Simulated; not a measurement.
**Band-structure calculation of AlGaN$_{2}$ (part 1 of 2)**

- system: AlGaN$_{2}$ (P-4m2, 8 atoms in the cell)
- method: DFT, PBE with spin-orbit coupling, plane waves, PAW

The structure was built on a prototype by a generator; it need not be a known phase. The geometry comes from this level: r2SCAN. Figures and captions count atoms from 1; the log counts them from 0 in places.

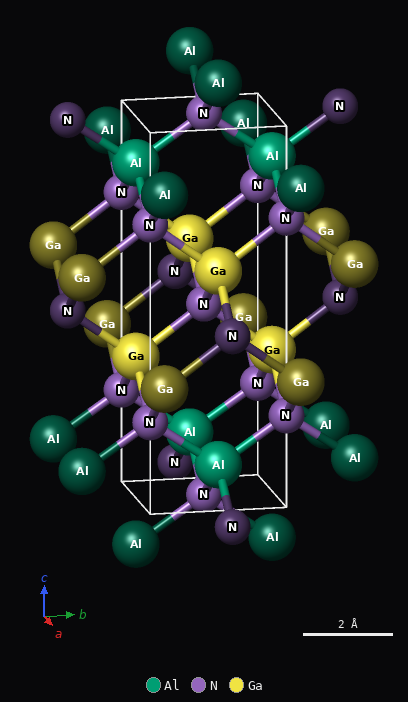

Figure 1. The structure as given in the input (ball-and-stick view of the cell of the calculation, seen slightly off an axis; neighbours outside the cell are drawn fainter).

## Summary

```csv
quantity,value
outcome,converged
space group (tolerance 0.01 Å),P-4m2 (115)
electrons treated,52
free energy,−10184.3330 eV
Fermi energy,8.507 eV
gap on the k-point mesh,2.75 eV
net moment of the cell,0.00 μB
integrated absolute moment,0.00 μB
pressure,5.43 GPa
largest force (length of the vector),0.084 eV/Å
hardware,"1 × NVIDIA H100 80GB HBM3, 2 threads of AMD EPYC (Zen 3), 144 GiB of memory available, shared host"
wall time,5.4 s (CPU time 8.5 s)
peak memory,1.4 GiB
```

## Notes

The cell is under a pressure of 5.4 GPa at this level, so it is not at its equilibrium volume.

## Input
```yaml
crystal:
  lattice:
    - [3.137897383, 0.0, 0.0]
    - [0.0, 3.137897383, 0.0]
    - [0.0, 0.0, 8.8506905596]
  atoms:
    - { symbol: Al, position: [0.5, 0.0, 0.8788963704] }
    - { symbol: "N", position: [0.5, 0.5, 0.0] }
    - { symbol: Al, position: [0.0, 0.5, 0.1211036296] }
    - { symbol: "N", position: [0.0, 0.0, 0.240840075] }
    - { symbol: Ga, position: [0.5, 0.0, 0.3709907383] }
    - { symbol: "N", position: [0.5, 0.5, 0.5] }
    - { symbol: Ga, position: [0.0, 0.5, 0.6290092617] }
    - { symbol: "N", position: [0.0, 0.0, 0.759159925] }
kpoints:
  mp_grid: { grid: [8, 8, 4] }
  band_path:
    path:
      - [0.0, 0.0, 0.0]
      - [0.0, 0.5, 0.0]
      - [0.5, 0.5, 0.0]
      - [0.0, 0.0, 0.5]
      - [0.0, 0.5, 0.5]
      - [0.5, 0.5, 0.5]
    npoints: 1
hamiltonian:
  xc: pbe
scf:
  occupations: { method: fixed }
  n_extra_bands: 12
magnetization:
  noncollinear: true
  spin_orbit: true
output:
  forces: true
  stress: true
  eigenvalues: true
  write_density: true
  write_potential: true
  elf: true
  volumetric_format: npy
```

## The program's output
```
scf.n_extra_bands = 12 over 52 filled bands (N_el = 52.0): the run solves 64 bands
Engine: dft, x86_64-unknown-linux-gnu
Pseudopotentials: kind: paw_fr
Pseudopotential: Al, paw_fr, valence charge 3, recommended cutoff 420 eV (normal), Al.paw#standard-fr
Pseudopotential: N, paw_fr, valence charge 5, recommended cutoff 420 eV (normal), N.paw#standard-fr
Pseudopotential: Ga, paw_fr, valence charge 13, recommended cutoff 420 eV (normal), Ga.paw#standard-fr
Functional definition: PBE
  parameter kappa = 0.804
  parameter beta = 0.06672455060314922
  exchange = pbe_x(kappa = kappa, mu = beta*pi^2/3)
  correlation = pbe_c(beta = beta)
non-collinear run that drives no moment, with spin-orbit: no starting moment large enough to seed its density (crystal.atoms[].spin), no starting occupations that ask for one, no magnetisation constraint and no magnetic field, so the semilocal B_xc is pinned to zero
Crystal: 8 atoms, lattice volume = 87.147 Å³
Basis set: ecut = 420 eV, 1717 PW (Γ), exchange–correlation on 48×48×120 points (8 copies of the dense FFT grid, shifted against one another)
Bands: 64, of which v1, the nominal top of the filled ones, is band 52 counted from 1 (51 counted from 0)
Symmetry: 8 space group operations + 8 with time reversal
Magnetic group: BNS 115.284 (UNI 944), of the structure as read, at distance tolerance 4.4e-5 Å
k-points: 45 of 256 (time reversal used)
Projection manifold: j_resolved (fully-relativistic pseudo-atomic orbitals)
Non-local potential: Al, projectors of the file, l = 0: 2, l = 1: 4, l = 2: 2
Non-local potential: N, projectors of the file, l = 0: 2, l = 1: 4, l = 2: 2
Non-local potential: Ga, projectors of the file, l = 0: 2, l = 1: 4, l = 2: 6, l = 3: 2
PAW form: soft (Blöchl's): semilocal exchange-correlation on the pseudo side does not see the compensation charge
PAW one-centre angular grid: Al, 110 points (default); XC on 64 Gauss nodes
PAW one-centre angular grid: N, 110 points (default); XC on 64 Gauss nodes
PAW one-centre angular grid: Ga, 590 points (default); XC on 64 Gauss nodes
Initial density: superposition of atomic densities (chi_scale 0.1, normalization cell, long waves kept (reshape's long-wave potential 0.87 eV rms))
Initial wavefunctions: pseudopotential atomic-orbital guess
Functional: x = pbe(κ = 0.804, μ = 0.2195149727645171), c = pbe(β = 0.06672455060314922)
SCF iter   1: F=—  HF=-10188.451696 eV  |F-HF|=—  |Δ(HF+E_count)|=         —  Δρ=1.22e-1  dr2=1.40e1  dr2_m=0.00e0 (ungated)  ethr=3.10e-3  |M|=0.00e0 ∫|m|=0.00e0 μB  |m|>n=0.0e0 m-floor=0.0e0 τ_xc=0.0e0  β_m=0.30  ⟨swp⟩=4.9  Hψ=11710  notcnv=0  defer=336
preconditioner: auto → Resta (q_TF=auto, 2.503 Å⁻¹)  ε∞=4.3  [insulator: Δε(μ)=3.524 eV  Ē_g=15.838 eV  n_scr=26 (ndim 8)  ℏωp=28.7 eV  f_vac=0.000  ε∞_Penn≈4.3]
spin=Noncollinear: Resta preconditioning applied to the charge; magnetization (m_x, m_y, m_z) channels mix plain (no charge-response kernel on spin).
SCF iter   2: F=—  HF=-10185.469756 eV  |F-HF|=—  |Δ(HF+E_count)|=    2.98e0  Δρ=6.59e-2  dr2=4.06e0  dr2_m=0.00e0 (ungated)  ethr=3.10e-3  |M|=0.00e0 ∫|m|=0.00e0 μB  |m|>n=0.0e0 m-floor=0.0e0 τ_xc=0.0e0  β_m=0.46  ⟨swp⟩=2.5  Hψ=5526  notcnv=0  defer=332
SCF iter   3: F=—  HF=-10184.383642 eV  |F-HF|=—  |Δ(HF+E_count)|=    1.09e0  Δρ=2.43e-2  dr2=3.64e-1  dr2_m=0.00e0 (ungated)  ethr=3.10e-3  |M|=0.00e0 ∫|m|=0.00e0 μB  |m|>n=0.0e0 m-floor=0.0e0 τ_xc=0.0e0  β_m=0.69  ⟨swp⟩=3.0  Hψ=5125  notcnv=0  defer=338
SCF iter   4: F=—  HF=-10184.329126 eV  |F-HF|=—  |Δ(HF+E_count)|=   5.45e-2  Δρ=3.50e-3  dr2=7.47e-3  dr2_m=0.00e0 (ungated)  ethr=7.01e-4  |M|=0.00e0 ∫|m|=0.00e0 μB  |m|>n=0.0e0 m-floor=0.0e0 τ_xc=0.0e0  β_m=0.82  ⟨swp⟩=3.3  Hψ=5839  notcnv=0  defer=358
SCF iter   5: F=—  HF=-10184.333768 eV  |F-HF|=—  |Δ(HF+E_count)|=   4.64e-3  Δρ=2.24e-3  dr2=2.66e-3  dr2_m=0.00e0 (ungated)  ethr=1.44e-5  |M|=0.00e0 ∫|m|=0.00e0 μB  |m|>n=0.0e0 m-floor=0.0e0 τ_xc=0.0e0  β_m=0.72  ⟨swp⟩=2.7  Hψ=5241  notcnv=0  defer=360
SCF iter   6: F=—  HF=-10184.332867 eV  |F-HF|=—  |Δ(HF+E_count)|=   9.01e-4  Δρ=3.97e-4  dr2=1.01e-4  dr2_m=0.00e0 (ungated)  ethr=5.12e-6  |M|=0.00e0 ∫|m|=0.00e0 μB  |m|>n=0.0e0 m-floor=0.0e0 τ_xc=0.0e0  β_m=0.73  ⟨swp⟩=2.1  Hψ=5160  notcnv=0  defer=360
SCF iter   7: F=—  HF=-10184.332846 eV  |F-HF|=—  |Δ(HF+E_count)|=   2.09e-5  Δρ=1.77e-4  dr2=2.38e-5  dr2_m=0.00e0 (ungated)  ethr=1.95e-7  |M|=0.00e0 ∫|m|=0.00e0 μB  |m|>n=0.0e0 m-floor=0.0e0 τ_xc=0.0e0  β_m=0.73  ⟨swp⟩=2.0  Hψ=5012  notcnv=0  defer=356
SCF iter   8: F=—  HF=-10184.332960 eV  |F-HF|=—  |Δ(HF+E_count)|=   1.14e-4  Δρ=8.08e-5  dr2=4.90e-6  dr2_m=0.00e0 (ungated)  ethr=4.58e-8  |M|=0.00e0 ∫|m|=0.00e0 μB  |m|>n=0.0e0 m-floor=0.0e0 τ_xc=0.0e0  β_m=0.81  ⟨swp⟩=2.4  Hψ=5149  notcnv=0  defer=279
SCF iter   9: F=—  HF=-10184.332962 eV  |F-HF|=—  |Δ(HF+E_count)|=   2.53e-6  Δρ=2.86e-5  dr2=6.65e-7  dr2_m=0.00e0 (ungated)  ethr=9.42e-9  |M|=0.00e0 ∫|m|=0.00e0 μB  |m|>n=0.0e0 m-floor=0.0e0 τ_xc=0.0e0  β_m=0.77  ⟨swp⟩=2.0  Hψ=3724  notcnv=0  defer=279
SCF iter  10: F=-10184.332962 eV  HF=-10184.332962 eV  |F-HF|=3.51e-8  |Δ(HF+E_count)|=   1.95e-7  Δρ=8.33e-6  dr2=6.13e-8  dr2_m=0.00e0 (ungated)  ethr=1.92e-10  |M|=0.00e0 ∫|m|=0.00e0 μB  |m|>n=0.0e0 m-floor=0.0e0 τ_xc=0.0e0  ⟨swp⟩=17.1  Hψ=22267  notcnv=0
SCF 1 converged in 10 iterations: F = -10184.332962 eV  dr2 = 6.13e-8
  greatest PAW one-centre occupation: 0.995 electrons in one spin orbital (limit 2), on the Ga atom at site 4 (counted from 0), in its partial waves of l = 2
```

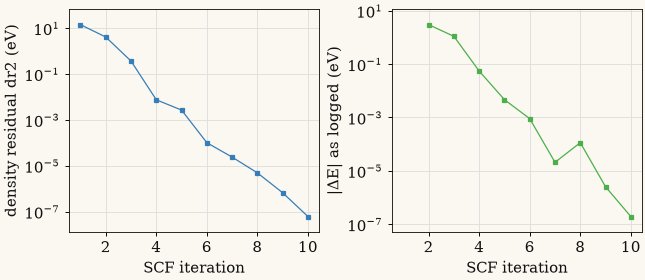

Figure 2. Convergence of the self-consistent field: density residual dr2 and size of the energy change against the SCF iteration. The residual falls at every step.

```
NSCF: frozen V_eff on 6 k-points
SCF converged after 10 iterations
Magnetization: |M| = 0.0000 μB,  M = (+0.0000, +0.0000, +0.0000) μB
Absolute magnetization: 0.0000 μB (∫|m|)
  site 0: m = (+0.0000, +0.0000, +0.0000) μB, |m| = 0.0000 μB  (R = 0.78 Å)
  site 1: m = (+0.0000, +0.0000, +0.0000) μB, |m| = 0.0000 μB  (R = 0.78 Å)
  site 2: m = (+0.0000, +0.0000, +0.0000) μB, |m| = 0.0000 μB  (R = 0.78 Å)
  site 3: m = (+0.0000, +0.0000, +0.0000) μB, |m| = 0.0000 μB  (R = 0.78 Å)
  site 4: m = (+0.0000, +0.0000, +0.0000) μB, |m| = 0.0000 μB  (R = 0.80 Å)
  site 5: m = (+0.0000, +0.0000, +0.0000) μB, |m| = 0.0000 μB  (R = 0.80 Å)
  site 6: m = (+0.0000, +0.0000, +0.0000) μB, |m| = 0.0000 μB  (R = 0.80 Å)
  site 7: m = (+0.0000, +0.0000, +0.0000) μB, |m| = 0.0000 μB  (R = 0.78 Å)
Free energy (F): -10184.332962 eV
Harris-Foulkes:  -10184.332962 eV  (|F-HF|=3.51e-8)
Internal energy: -10184.332962 eV  (E = F + TS)
E sigma→0 (E₀):  -10184.332962 eV
Fermi energy:    8.507129 eV
--- Per-component energies (eV) ---
  E_band       = 5.031117
  E_kinetic    = 813.665518
  E_local      = -5758.534161  (includes V_loc(G=0)·N_el)
  E_nonlocal   = 1059.875792
  E_hartree    = 2647.797700
  E_xc         = -461.524379
  E_vxc        = -484.541718  (∫ρ·V_xc dr)
  E_paw        = -5431.279979  (= ΣΔE_a)
  E_vpaw       = -921.027938  (= ΣTr[D̂ρ^β])
  E_aug_tail   = 0.000284  (compensation charges beyond the density's cutoff)
  E_ewald      = -3054.333739
  E_smearing   = -0.000000  (= −TS)
  E_closure    = 0.000000  (closes the sum)
  Σ components = -10184.332962   (vs F -10184.332962, Δ=0.00e0)
--- Forces (eV/Å), atoms counted from 1 ---
  atom   1  Al    -0.00000000     0.00000000     0.02491679
  atom   2  N      0.00000000     0.00000000     0.00000000
  atom   3  Al    -0.00000000     0.00000000    -0.02491679
  atom   4  N      0.00000000     0.00000000    -0.08387349
  atom   5  Ga    -0.00000000     0.00000000    -0.02504077
  atom   6  N     -0.00000000     0.00000000     0.00000000
  atom   7  Ga    -0.00000000     0.00000000     0.02504077
  atom   8  N      0.00000000     0.00000000     0.08387349
  max |Σ_I F_I| component: 2.78e-17 eV/Å
--- Stress (GPa, compression-positive) ---
        5.449680       0.000000      -0.000000
        0.000000       5.449680       0.000000
       -0.000000       0.000000       5.395394
  P = ⅓ Tr σ = 5.4316 GPa (54.316 kbar)
--- Band table (eV; the first three rows and the last of 45) ---
  k-point 0: bands = ["-7.1029", "-7.1029", "-6.3600", "-6.3600", "-6.2023", "-6.2023", "-5.2512", "-5.2512", "-4.8374", "-4.8374", "-4.7992", "-4.7992", "-4.7218", "-4.7218", "-4.4888", "-4.4888", "-4.4210", "-4.4210", "-4.3285", "-4.3285", "-4.3102", "-4.3102", "-4.2299", "-4.2299", "-4.2296", "-4.2296", "-3.1950", "-3.1950", "2.8455", "2.8455", "5.1875", "5.1875", "5.3032", "5.3032", "6.1090", "6.1090", "6.1283", "6.1283", "7.0885", "7.0885", "7.0920", "7.0920", "7.1877", "7.1877", "7.1935", "7.1935", "8.3981", "8.3981", "8.4982", "8.4982", "8.5071", "8.5071", "11.2588", "11.2588", "11.8539", "11.8539", "13.7647", "13.7647", "13.7985", "13.7985", "15.8268", "15.8268", "17.2674", "17.2674"]
  k-point 1: bands = ["-7.0437", "-7.0437", "-6.5553", "-6.5553", "-6.0949", "-6.0949", "-5.2438", "-5.2438", "-4.8401", "-4.8401", "-4.7961", "-4.7961", "-4.6748", "-4.6748", "-4.4989", "-4.4989", "-4.4011", "-4.4011", "-4.3237", "-4.3237", "-4.3078", "-4.3078", "-4.2310", "-4.2310", "-4.1841", "-4.1841", "-3.3027", "-3.3027", "3.0030", "3.0030", "4.4875", "4.4875", "6.0902", "6.0902", "6.1734", "6.1734", "6.1916", "6.1916", "6.7434", "6.7434", "6.7608", "6.7608", "7.5385", "7.5385", "7.5494", "7.5494", "7.9994", "7.9994", "8.4169", "8.4169", "8.4258", "8.4258", "11.6780", "11.6780", "12.0301", "12.0301", "13.3322", "13.3322", "13.5445", "13.5445", "15.9719", "15.9719", "16.8368", "16.8368"]
```
